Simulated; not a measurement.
## Geometry relaxation, with input and output: In$_{2}$GaP$_{3}$

System: In$_{2}$GaP$_{3}$ (6 atoms in the cell).
Method: DFT PBE, scalar-relativistic, plane waves, PAW, no spin polarisation.

The structure was made by a generator, so it may or may not be a known phase.

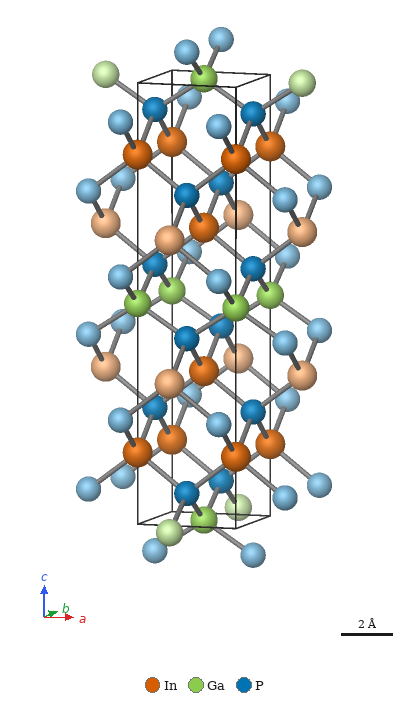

**Figure 1.** The input geometry (ball-and-stick view of the cell 2 times as large as that of the calculation, set on its symmetry axes, seen slightly off an axis; neighbours outside the cell are drawn fainter). An atom can appear more than once, as a periodic image.

Key numbers:

- outcome: converged
- space group (tolerance 0.01 Å): I-4m2 (119)
- electrons treated: 54
- free energy: −17247.4418 eV
- Fermi energy: 6.872 eV
- gap on the k-point mesh: 0.62 eV
- pressure: 0.00 GPa
- final volume: 147.06 Å³
- largest force (length of the vector) at the end: 0.003 eV/Å
- final cell: a = 9.226 Å, b = 9.226 Å, c = 9.226 Å, α = 154.34°, β = 154.34°, γ = 36.61°
- hardware: 4 threads of Arm Neoverse V2, 112 GiB of memory available, shared host
- wall time: 31 s (CPU time 2.1 min)
- peak memory: 0.73 GiB

Input file:
```yaml
crystal:
  lattice:
    - [-2.0487313, 2.0487313, 8.7592062]
    - [2.0487313, -2.0487313, 8.7592062]
    - [2.0487313, 2.0487313, -8.7592062]
  atoms:
    - { symbol: In, position: [0.837411, 0.837411, 0.0] }
    - { symbol: In, position: [0.162589, 0.162589, 0.0] }
    - { symbol: Ga, position: [0.5, 0.5, 0.0] }
    - { symbol: P, position: [0.425444, 0.925444, 0.5] }
    - { symbol: P, position: [0.074556, 0.574556, 0.5] }
    - { symbol: P, position: [0.75, 0.25, 0.5] }
basis:
  ecutwfc: 420
kpoints:
  mp_grid: { grid: [10, 10, 10] }
hamiltonian:
  xc: pbe
scf:
  occupations: { method: gaussian, width: 0.02 }
output:
  forces: true
  stress: true
  eigenvalues: true
  write_density: true
  write_potential: true
  elf: true
  volumetric_format: npy
relax:
  adjacent_minimum: "off"
  f_tol: 0.01
  max_steps: 80
  cell: { stress_tol: 0.05 }
```

Command:
```bash
dft run input.yaml --threads 4 --pin off --max-ram 8192MiB --backend cpu --events-out ev --progress --plain --runs-dir out
```

Log:
```
basis.fft_grid_basis auto: the FFT boxes are laid along the combinations [[1, -1, 0], [0, 1, 0], [1, 0, 1]] of the cell's own vectors, 5.795, 9.226 and 4.097 Å long. The dense box has 40×64×30 points. Along the cell's own vectors, as sized, it would have 64×64×64, 3.41 times as many. Of the 8 symmetry operations that the crystal satisfies within crystal.symmetry.tolerance (time reversal apart; of a slab, those that keep its plane) the dense box along the cell's own vectors carries 8, and the one as laid loses 7 of those. basis.fft_grid_basis: typed keeps the cell's own vectors: state it where this run's energies or levels are differenced outside the engine with another run's, or held beside a run that keeps those vectors. Those combinations have planes normal to reciprocal vector 3, as the cell's own vectors have. Each planar average written beside output.write_density, output.write_potential has a row for each plane of the box: 30. The volumetric files lie along those combinations, not along the cell's own vectors: a cube or XSF file states them, and fields.json those of NumPy files.
Engine: dft, aarch64-unknown-linux-gnu
Pseudopotentials: kind: paw
Pseudopotential: In, paw, valence charge 13, recommended cutoff 420 eV (normal), In.paw
Pseudopotential: Ga, paw, valence charge 13, recommended cutoff 420 eV (normal), Ga.paw
Pseudopotential: P, paw, valence charge 5, recommended cutoff 420 eV (normal), P.paw
Functional definition: PBE
  parameter kappa = 0.804
  parameter beta = 0.06672455060314922
  exchange = pbe_x(kappa = kappa, mu = beta*pi^2/3)
  correlation = pbe_c(beta = beta)
Crystal: 6 atoms, lattice volume = 147.060 Å³
Basis set: ecut = 420 eV, 2865 PW (Γ), FFT grids on a1−a2, a2, a1+a3, exchange–correlation on 80×128×60 points (8 copies of the dense FFT grid, shifted against one another)
Bands: 33, of which v1, the nominal top of the filled ones, is band 27 counted from 1 (26 counted from 0)
Symmetry: 8 space group operations
Space group: I-4m2 (ITA 119), of the structure as read, at distance tolerance 5.3e-5 Å
k-points: 102 of 1000 (time reversal used)
Non-local potential: In, projectors of the file, l = 0: 2, l = 1: 2, l = 2: 2, l = 3: 2
Non-local potential: Ga, projectors of the file, l = 0: 2, l = 1: 2, l = 2: 3, l = 3: 1
Non-local potential: P, projectors of the file, l = 0: 2, l = 1: 2, l = 2: 2
PAW form: soft (Blöchl's): semilocal exchange-correlation on the pseudo side does not see the compensation charge
PAW one-centre angular grid: In, 590 points (default); XC on 64 Gauss nodes
PAW one-centre angular grid: Ga, 590 points (default); XC on 64 Gauss nodes
PAW one-centre angular grid: P, 110 points (default); XC on 64 Gauss nodes
Initial density: superposition of atomic densities (neutral atoms: chi_scale 0, normalization atom), corrected by the library's trained network
Initial wavefunctions: pseudopotential atomic-orbital guess
Functional: x = pbe(κ = 0.804, μ = 0.2195149727645171), c = pbe(β = 0.06672455060314922)
SCF iter   1: F=—  HF=-17247.448991 eV  |F-HF|=—  |Δ(HF+E_count)|=         —  Δρ=1.62e-3  dr2=8.27e-3  ethr=1.77e-3  ⟨swp⟩=8.5  Hψ=16867  notcnv=0
preconditioner: auto → Resta (q_TF=auto, 2.309 Å⁻¹)  ε∞=3.8  [insulator: Δε(μ)=0.612 eV  Ē_g=13.337 eV  σ=0.020 eV  W_gap=1.00  n_scr=34 (ndim 8)  ℏωp=22.5 eV  f_vac=0.022  D(μ)=0.00/eV (n_scr^D=0)  ε∞_Penn≈3.8]
SCF iter   2: F=—  HF=-17247.441789 eV  |F-HF|=—  |Δ(HF+E_count)|=   7.20e-3  Δρ=9.78e-4  dr2=1.77e-3  ethr=1.53e-5  ⟨swp⟩=2.7  Hψ=7631  notcnv=0  defer=166
SCF iter   3: F=—  HF=-17247.441630 eV  |F-HF|=—  |Δ(HF+E_count)|=   1.58e-4  Δρ=3.87e-4  dr2=3.92e-4  ethr=3.28e-6  ⟨swp⟩=2.3  Hψ=5843  notcnv=0  defer=166
SCF iter   4: F=—  HF=-17247.441748 eV  |F-HF|=—  |Δ(HF+E_count)|=   1.18e-4  Δρ=1.86e-4  dr2=7.02e-5  ethr=7.27e-7  ⟨swp⟩=2.0  Hψ=5953  notcnv=0  defer=166
SCF iter   5: F=—  HF=-17247.441823 eV  |F-HF|=—  |Δ(HF+E_count)|=   7.43e-5  Δρ=8.80e-5  dr2=1.48e-5  ethr=1.30e-7  ⟨swp⟩=2.0  Hψ=5919  notcnv=0  defer=166
SCF iter   6: F=—  HF=-17247.441845 eV  |F-HF|=—  |Δ(HF+E_count)|=   2.21e-5  Δρ=1.80e-5  dr2=6.94e-7  ethr=2.75e-8  ⟨swp⟩=2.0  Hψ=5962  notcnv=0  defer=166
SCF iter   7: F=—  HF=-17247.441846 eV  |F-HF|=—  |Δ(HF+E_count)|=   1.10e-6  Δρ=6.14e-6  dr2=1.51e-7  ethr=1.29e-9  ⟨swp⟩=2.9  Hψ=6280  notcnv=0  defer=166
SCF iter   8: F=-17247.441846 eV  HF=-17247.441846 eV  |F-HF|=7.79e-9  |Δ(HF+E_count)|=   6.35e-8  Δρ=1.46e-6  dr2=3.07e-9  ethr=1.85e-10  ⟨swp⟩=15.5  Hψ=24592  notcnv=0
SCF 1 converged in 8 iterations: F = -17247.441846 eV  dr2 = 3.07e-9
  greatest PAW one-centre occupation: 0.994 electrons in one spin orbital (limit 2), on the Ga atom at site 2 (counted from 0), in its partial waves of l = 2
relax step   1: F+E_penalty+E_count = -17247.44184595 eV  Δ(F+E_penalty+E_count) = +0.000e0 eV  max|allowed force component| = 2.762e-3 eV/Å  Δτ_max = 0.0000 Å  P = -0.003 GPa  Ω = 147.060 Å³  (8 SCF iters, dr2 threshold 1.00e-7 eV, accepted)
Initial density: handed on by an earlier stage of this run
Initial wavefunctions: pseudopotential atomic-orbital guess (no wavefunctions were taken with the density)
iter 1 solved again at ethr=8.19e-7 eV; its pass at ethr=3.10e-3 eV (dr2=4.42e-4 eV) is discarded
SCF iter   1: F=—  HF=-17247.441810 eV  |F-HF|=—  |Δ(HF+E_count)|=         —  Δρ=2.85e-6  dr2=6.73e-9  ethr=8.19e-7  ⟨swp⟩=3.3  Hψ=25225  notcnv=0
eigensolver tolerance schedule: the retry pair's looser diagonalisation over-reported the residual by 65711.23 of it (diagonalisation noise at an unbounded share of the residual, at the tolerance the schedule requests for it); recorded, not acted on — ethr = c·dr2/N_el stays at c = 1.0e-1
preconditioner: auto → Resta (q_TF=auto, 2.309 Å⁻¹)  ε∞=3.9  [insulator: Δε(μ)=0.622 eV  Ē_g=13.326 eV  σ=0.020 eV  W_gap=1.00  n_scr=34 (ndim 8)  ℏωp=22.5 eV  f_vac=0.016  D(μ)=0.00/eV (n_scr^D=0)  ε∞_Penn≈3.9]
SCF iter   2: F=—  HF=-17247.441846 eV  |F-HF|=—  |Δ(HF+E_count)|=   3.61e-5  Δρ=1.52e-6  dr2=2.98e-9  ethr=1.25e-11  ⟨swp⟩=3.9  Hψ=9121  notcnv=0
SCF iter   3: F=—  HF=-17247.441846 eV  |F-HF|=—  |Δ(HF+E_count)|=  3.64e-10  Δρ=9.02e-7  dr2=1.16e-9  ethr=5.52e-12  ⟨swp⟩=2.8  Hψ=6024  notcnv=0
SCF iter   4: F=—  HF=-17247.441846 eV  |F-HF|=—  |Δ(HF+E_count)|=   2.58e-9  Δρ=4.17e-7  dr2=2.34e-10  ethr=2.16e-12  ⟨swp⟩=2.0  Hψ=5616  notcnv=0
SCF iter   5: F=—  HF=-17247.441846 eV  |F-HF|=—  |Δ(HF+E_count)|=  3.71e-10  Δρ=4.10e-7  dr2=1.72e-10  ethr=1.00e-12  ⟨swp⟩=2.0  Hψ=6052  notcnv=0
SCF iter   6: F=-17247.441846 eV  HF=-17247.441846 eV  |F-HF|=2.91e-11  |Δ(HF+E_count)|=  7.28e-11  Δρ=1.50e-7  dr2=2.12e-11  ethr=1.00e-12  ⟨swp⟩=7.0  Hψ=18998  notcnv=0
SCF 2 converged in 6 iterations: F = -17247.441846 eV  dr2 = 2.12e-11
relax step   2: F+E_penalty+E_count = -17247.44184595 eV  Δ(F+E_penalty+E_count) = -1.914e-9 eV  max|allowed force component| = 2.759e-3 eV/Å  Δτ_max = 0.0000 Å  P = -0.003 GPa  Ω = 147.060 Å³  stress off target by 8.28e-3 GPa  SCF on the basis re-selected at this cell (its energy is not comparable with the rows above)  (6 SCF iters)
```

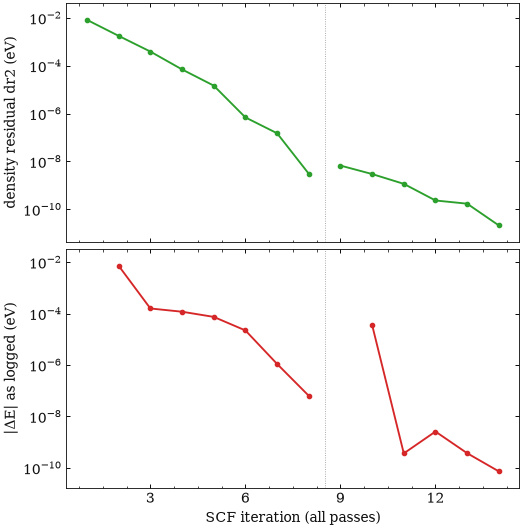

**Figure 2.** Convergence of the self-consistent field: density residual dr2 and size of the energy change against the SCF iteration. The dotted lines part the SCF passes of the relaxation: geometry steps, rejected trials and re-solves on a re-selected basis. The passes take 8 and 6 iterations.

```
basis re-selected at this cell: Δ(F+E_penalty+E_count) = -1.914e-9 eV, ΔP = +0.000 GPa vs the last step (what re-selecting the basis moved, of the pressure what is left beyond the Pulay correction that the steps carried, after the strain that the cell walked since its last selection, with what the two solves' SCF thresholds leave and, on support functions, any second-order correction that the steps lacked; it is no measure of the basis error at this ecutwfc). This SCF's stress stands 8.28e-3 GPa from its target on what of the cell is left free (relax.cell.stress_tol is 5.00e-2 GPa) and its largest allowed force component is 2.76e-3 eV/Å (relax.f_tol is 1.00e-2 eV/Å): within both
SCF converged after 6 iterations
Free energy (F): -17247.441846 eV
Harris-Foulkes:  -17247.441846 eV  (|F-HF|=2.91e-11)
Internal energy: -17247.441846 eV  (E = F + TS)
E sigma→0 (E₀):  -17247.441846 eV
Fermi energy:    6.872388 eV
--- Per-component energies (eV) ---
  E_band       = -184.951515
  E_kinetic    = 809.646895
  E_local      = -5106.431533  (includes V_loc(G=0)·N_el)
  E_nonlocal   = 1261.658884
  E_hartree    = 2165.586335
  E_xc         = -682.113999
  E_vxc        = -436.286381  (∫ρ·V_xc dr)
  E_paw        = -12009.271222  (= ΣΔE_a)
  E_vpaw       = -1044.712333  (= ΣTr[D̂ρ^β])
  E_aug_tail   = -0.000051  (compensation charges beyond the density's cutoff)
  E_ewald      = -3686.517154
  E_smearing   = -0.000000  (= −TS)
  E_closure    = 0.000000  (closes the sum)
  Σ components = -17247.441846   (vs F -17247.441846, Δ=0.00e0)
--- Forces (eV/Å), atoms counted from 1 ---
  atom   1  In    -0.00000000    -0.00000000    -0.00275899
  atom   2  In    -0.00000000     0.00000000     0.00275899
  atom   3  Ga    -0.00000000     0.00000000     0.00000000
  atom   4  P      0.00000000     0.00000000     0.00120214
  atom   5  P      0.00000000     0.00000000    -0.00120214
  atom   6  P      0.00000000     0.00000000     0.00000000
  max |Σ_I F_I| component: 1.39e-17 eV/Å
--- Stress (GPa, compression-positive) ---
        0.000259       0.000000      -0.000000
        0.000000       0.000259       0.000000
       -0.000000       0.000000      -0.008284
  P = ⅓ Tr σ = -0.0026 GPa (-0.026 kbar)
--- Band table (eV; the first three rows and the last of 102) ---
  k-point 0: bands = ["-8.0568", "-8.0001", "-8.0001", "-7.9687", "-7.9214", "-7.7203", "-7.6334", "-7.5523", "-7.5523", "-7.5085", "-7.5085", "-7.4669", "-7.4511", "-7.4403", "-7.4275", "-5.0422", "-3.5958", "-3.4414", "1.9082", "1.9527", "4.3503", "4.3503", "4.9056", "4.9056", "6.4290", "6.5611", "6.5611", "7.1832", "8.4733", "8.4750", "9.2476", "9.7088", "10.5667"]
  k-point 1: bands = ["-8.0535", "-8.0057", "-7.9996", "-7.9664", "-7.9231", "-7.7115", "-7.6245", "-7.5659", "-7.5510", "-7.5175", "-7.5135", "-7.4608", "-7.4484", "-7.4425", "-7.4316", "-4.8927", "-3.4914", "-3.3569", "1.7173", "1.7929", "4.1052", "4.1749", "4.7720", "4.7901", "5.3653", "6.1308", "6.2197", "8.3518", "9.0532", "9.0936", "9.7702", "10.0355", "10.1250"]
  k-point 2: bands = ["-8.0474", "-8.0190", "-7.9960", "-7.9617", "-7.9275", "-7.6990", "-7.6051", "-7.5927", "-7.5429", "-7.5309", "-7.5220", "-7.4547", "-7.4505", "-7.4398", "-7.4372", "-4.4628", "-3.2128", "-3.1398", "1.2552", "1.4659", "3.4779", "3.6276", "3.9307", "4.8565", "4.8688", "5.4569", "5.5636", "9.2181", "9.5361", "9.9489", "10.1749", "10.4965", "11.1058"]
  k-point 101: bands = ["-8.0572", "-8.0000", "-8.0000", "-7.9687", "-7.9214", "-7.7112", "-7.6443", "-7.5543", "-7.5543", "-7.5066", "-7.5066", "-7.4680", "-7.4491", "-7.4405", "-7.4274", "-4.7842", "-4.4365", "-2.6442", "0.6146", "4.1504", "4.1504", "4.2563", "4.2713", "5.6094", "5.6094", "5.9021", "5.9021", "8.2570", "8.3486", "9.2820", "9.3765", "9.5627", "9.8759"]
--- Relaxed structure (1 steps of the walk, 1 accepted, 1 SCFs on fresh bases) ---
  F+E_penalty+E_count = -17247.44184595 eV   max|allowed force component| = 2.759e-3 eV/Å   (the final SCF, on the basis selected at the relaxed cell)
  cell:  # Å, volume = 147.0601 Å³
    - [-2.0487313, 2.0487313, 8.7592062]
    - [2.0487313, -2.0487313, 8.7592062]
    - [2.0487313, 2.0487313, -8.7592062]
  atoms:
    - { symbol: In, position: [0.8374109999999999, 0.8374109999999999, 0.0] }
    - { symbol: In, position: [0.16258899999999998, 0.16258899999999998, 0.0] }
    - { symbol: Ga, position: [0.5, 0.5, 0.0] }
    - { symbol: P, position: [0.4254439999999999, 0.9254439999999999, 0.5] }
    - { symbol: P, position: [0.07455599999999997, 0.574556, 0.5] }
    - { symbol: P, position: [0.75, 0.25, 0.5] }
```

Trajectory as extended XYZ (Å, eV, eV/Å), 2 frames, from step=1 to step=2:
```
6
Lattice="-2.0487 2.0487 8.7592 2.0487 -2.0487 8.7592 2.0487 2.0487 -8.7592" Properties=species:S:1:pos:R:3:forces:R:3 step=1 energy=-17247.44185 pressure_GPa=-0.00
In    0.0000    0.0000   14.6701    0.0000   0.0000  -0.0028
In    0.0000    0.0000    2.8483    0.0000   0.0000   0.0028
Ga    0.0000    0.0000    8.7592    0.0000   0.0000   0.0000
P     2.0487    0.0000    7.4531    0.0000   0.0000   0.0012
P     2.0487    0.0000    1.3061    0.0000   0.0000  -0.0012
P     0.0000    2.0487    4.3796    0.0000   0.0000   0.0000
6
Lattice="-2.0487 2.0487 8.7592 2.0487 -2.0487 8.7592 2.0487 2.0487 -8.7592" Properties=species:S:1:pos:R:3:forces:R:3 step=2 energy=-17247.44185 pressure_GPa=-0.00
In    0.0000    0.0000   14.6701    0.0000   0.0000  -0.0028
In    0.0000    0.0000    2.8483    0.0000   0.0000   0.0028
Ga    0.0000    0.0000    8.7592    0.0000   0.0000   0.0000
P     2.0487    0.0000    7.4531    0.0000   0.0000   0.0012
P     2.0487    0.0000    1.3061    0.0000   0.0000  -0.0012
P     0.0000    2.0487    4.3796    0.0000   0.0000   0.0000
```

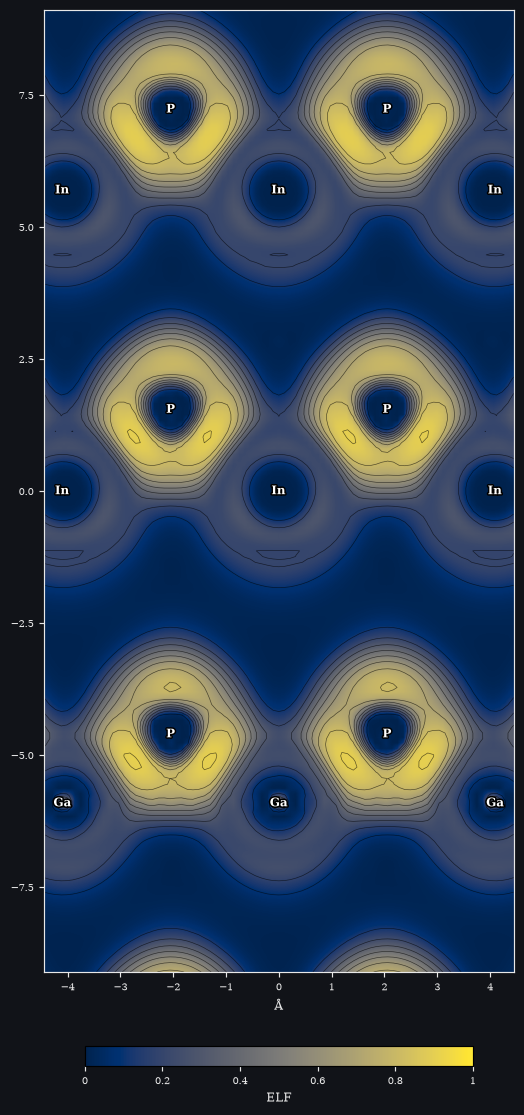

**Figure 3.** ELF on the (100) plane of the conventional cell. Atoms in the plane: In, Ga and P. Ga–P (2.43 Å): the ELF is about 0.75 at the midpoint. In–P (2.56 Å): the ELF is about 0.55 at the midpoint. The strong features right at Ga lie inside the PAW spheres (semicore, d or f shells) and say nothing about bonding. In a PAW calculation such maps are meaningful between the atoms, not at the nuclei.

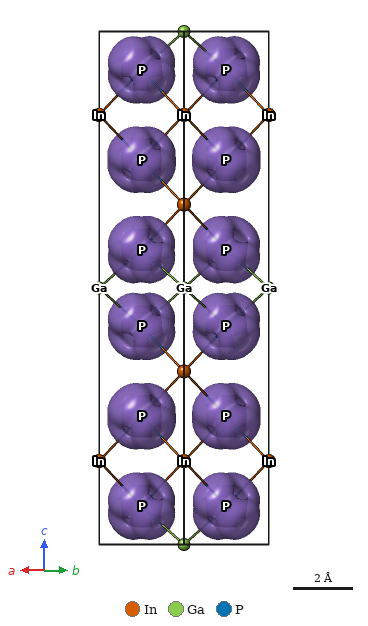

**Figure 4.** Isosurface of the electron localisation function at 0.75 (purple), seen along [110]. Core shells and regions of very low density are left out. Sticks mark near contacts. The outline is the cell set on symmetry axes. Along the contacts the grid gives the following. Ga–P (2.43 Å): the ELF is about 0.75 at the midpoint. In–P (2.56 Å): the ELF is about 0.55 at the midpoint.
